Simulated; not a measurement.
# A defect in a wire: Mo wire along [100], 5 atoms a period, Ti in place of one Mo, part 2 of 5

Wanted: the relaxed defect and the transmission past it, beside the channels of the perfect wire.

DFT PBE, plane waves, PAW; relaxation of a wire's period (the session's first sound run).

So far. Step 2 (Relaxing the period): The cell's length comes to 3.564 Å with spin left out. That is +13 % against the start, more than a small adjustment.

### 3. Bands of the perfect wire

This step: DFT PBE, plane waves, PAW; channels and complex bands of a perfect wire.

At the relaxed period the Bloch states of the perfect wire are found at each energy: those that move forward count the open channels, and those that decay describe how a disturbance dies away inside the wire itself. An energy step of 0.035 eV is under the 0.039 eV that the program asks for its thermal average at 300 K.

input.yaml

```yaml
crystal:
  lattice:
    - [9.96, 0.0, 0.0]
    - [0.0, 9.96, 0.0]
    - [0.0, 0.0, 3.5643347948]
  atoms:
    - { symbol: Mo, position: [0.5, 0.5, 0.0] }
    - { symbol: Mo, position: [0.373187915, 0.373187915, 0.5] }
    - { symbol: Mo, position: [0.373187915, 0.626812085, 0.5] }
    - { symbol: Mo, position: [0.626812085, 0.373187915, 0.5] }
    - { symbol: Mo, position: [0.626812085, 0.626812085, 0.5] }
kpoints:
  mp_grid: { grid: [1, 1, 23] }
scf:
  occupations: { method: fermi_dirac, width: 0.05 }
hamiltonian:
  xc: pbe
output:
  transmission:
    e_range: [-1.5, 1.5]
    de: 0.035
    kmesh: [1, 1]
    reduced_basis: true
    leads: [[0, 0]]
```

Launch:

```console
dft run input.yaml --threads 16 --pin off --max-ram 61440MiB --backend cuda --events-out ev --progress --plain --runs-dir out --max-vram 78GiB
```

Numbers of over 12 decimals in the logs are rounded to 6 here.

Log:

```text
[...]
GPU FFT provider: cuFFT
GPU libraries: cuBLAS 13.8.1, cuFFT 12.4.0, cuSOLVER 12.3.2
[...]
Crystal: 5 atoms, lattice volume = 353.588 Å³
Basis set: ecut = 420 eV, 6919 PW (Γ)
Bands: 42, of which v1, the nominal top of the filled ones, is band 35 counted from 1 (34 counted from 0)
Symmetry: 16 space group operations
[...]
k-points: 12 of 23
[...]
GPU buffer pool allocated for 124416 grid points (all kernels)
[...]
SCF iter   1: F=—  HF=-24768.093491 eV  |F-HF|=—  |Δ(HF+E_count)|=         —  Δρ=1.29e-2  dr2=8.13e-1  ethr=1.77e-3  ⟨swp⟩=8.0  Hψ=2236  notcnv=0
[...]
SCF iter   9: F=-24767.955541 eV  HF=-24767.955541 eV  |F-HF|=3.58e-9  |Δ(HF+E_count)|=   1.81e-8  Δρ=1.60e-6  dr2=1.95e-8  ethr=1.43e-10  ⟨swp⟩=5.4  Hψ=1484  notcnv=0
SCF 1 converged in 9 iterations: F = -24767.955541 eV  dr2 = 1.95e-8
[...]
transmission: 7 of 7 steps passed
[...]
Second SCF, for the conductance: iteration 1, dr2 8.075e-4 eV
Second SCF, for the conductance: iteration 2, dr2 1.267e-4 eV
Second SCF, for the conductance: iteration 3, dr2 5.141e-5 eV
Second SCF, for the conductance: iteration 4, dr2 4.833e-6 eV
Second SCF, for the conductance: iteration 5, dr2 4.297e-7 eV
Second SCF, for the conductance: iteration 6, dr2 8.323e-8 eV
transmission: 7 of 7 steps passed
SCF converged after 9 iterations
Free energy (F): -24767.955541 eV
[...]
Internal energy: -24767.905332 eV  (E = F + TS)
E sigma→0 (E₀):  -24767.930437 eV
Entropy (-TS):   -0.050210 eV (-10.042 meV/atom)
Fermi energy:    2.150347 eV
[...]
--- Band table (eV; the first three rows and the last of 12) ---
  k-point 0: bands = [... 31 lower, 1.0732, 1.3000, 1.9191, 1.9191, 1.9829, 2.8654, 2.8654, 2.9888, ... 3 higher]
  k-point 1: bands = [... 31 lower, 1.0389, 1.1529, 1.9300, 1.9300, 2.1524, 2.8685, 2.8685, 2.9595, ... 3 higher]
  k-point 2: bands = [... 31 lower, 0.8883, 0.9464, 1.9607, 1.9607, 2.4848, 2.8637, 2.8763, 2.8763, ... 3 higher]
  k-point 11: bands = [... 31 lower, 1.5401, 1.5401, 1.9612, 1.9612, 2.7367, 2.7367, 2.9797, 3.6748, ... 3 higher]
--- Transmission ---
  basis      : 877 plane waves across, 7 finite elements along
  points     : 1, standing for a mesh of 1 x 1
  on the GPU : 1 of these points
  filling    : by a second SCF (6 iterations) under fermi_dirac of width 0.025852 eV on a mesh of 1 x 1 x 88, whose Fermi level is 2.115101 eV
  energies   : 86 from -1.500000 to 1.475000 eV about the Fermi level, 0.035000 eV apart; the leads are filled to 0.000000 eV, and channels, transmission and decay are at 0.005000 eV
  crystal 0  : Mo5, at the sites [0, 0], period 3.5643 Å: whole cells are its period
    offset         : up to 0.0000 Å between an atom of the period and one for which it stands
    filled         : 0.3 meV over the level at which it is neutral
    channels       : 1.000000e0 a spin
    conductance    : 1.3264e14 S/m² at 300 K; may be off by some 0.0 % by where its bands' edges are placed, 0.4 % from the distance to neutral
```

The job ended after 2.5 min (1 × NVIDIA GB200 with 16 threads of Arm Neoverse V2, shared host; peak memory 6.3 GiB).

Reading the cycles: dr2 is the Hartree energy of the density residual (eV), the measure of convergence; HF is the Harris–Foulkes estimate of the energy, which meets the free energy F at convergence.

This step gave:

| Property | Result |
| --- | --- |
| energy at zero smearing | -24767.9304 eV |
| channels of the lower lead | 1 |
| conductance of the lead as this run defines it | 1.698 G₀ |
| band gap on the path through both edges | 0 eV |

Open channels of the lead, one spin against energy, zero at the Fermi level:

| energy (eV) | open channels of the lead, one spin |
| --- | --- |
| -1.5000 | 7 |
| -1.2550 | 5 |
| -1.0100 | 3 |
| -0.7650 | 2 |
| -0.4850 | 0 |
| -0.2400 | 0 |
| 0.0050 | 1 |
| 0.2500 | 3 |
| 0.4950 | 3 |
| 0.7400 | 5 |
| 0.9850 | 1 |
| 1.2650 | 6 |

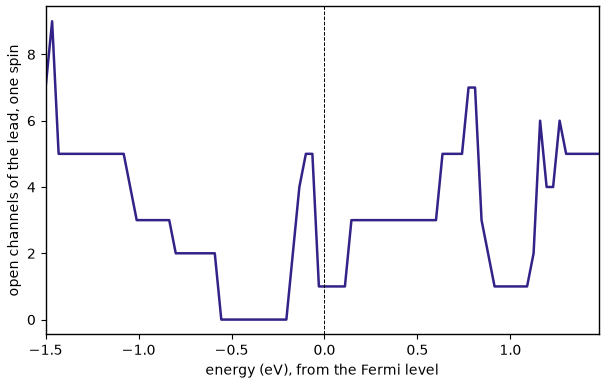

Open channels of the lead, one spin, plotted against energy.

The slowest values at each energy, most degenerate partners merged, listed up to 1.5 1/Å. Im kz of the slowest decaying states against energy, zero at the Fermi level:

| energy (eV) | decay 1 (Å⁻¹) | decay 2 (Å⁻¹) | decay 3 (Å⁻¹) | decay 4 (Å⁻¹) |
| --- | --- | --- | --- | --- |
| -1.500 | 0.0877 | 0.229 | 0.232 | 0.285 |
| -1.010 | 0.0667 | 0.0949 | 0.254 | 0.279 |
| -0.485 | 0.0708 | 0.178 | 0.235 | 0.237 |
| 0.005 | 0.111 | 0.122 | 0.217 | 0.243 |
| 0.495 | 0.184 | 0.226 | 0.231 | 0.246 |
| 0.985 | 0.0572 | 0.129 | 0.189 | 0.197 |

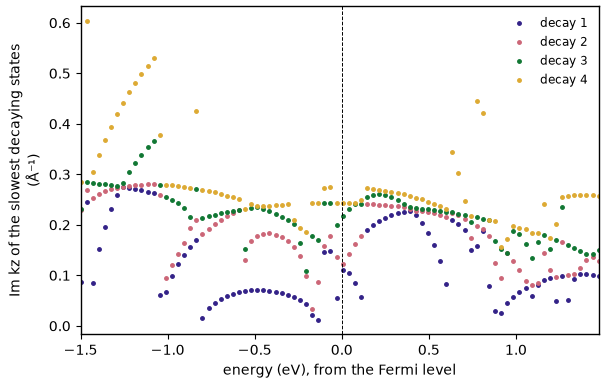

Im kz of the slowest decaying states, plotted against energy.

By hand: the program gives 1.3264 × 10^14 S/m² over the cell's cross-section of 99.20 Å² = 9.920 × 10^-19 m², so one cell conducts 1.316 × 10^-4 S. Divided by G0 = 2e²/h = 7.748 × 10^-5 S this is 1.70 G0, a resistance of 7.60 kΩ.

At the computed energy nearest the Fermi level there are 1 channel a spin, and the thermal average gives 1.70 G₀.

(Part 2 of 5 ends here.)

[Logs are printed without paths, hosts, clocks, repeated set-up lines and the standing remarks that a program may print on its own settings, such as how far it seeks lower states.]

[Hosts, paths, dates, database ids (printed as entryN), source tags and the programs' standing remarks are cut or masked in the printed files.]
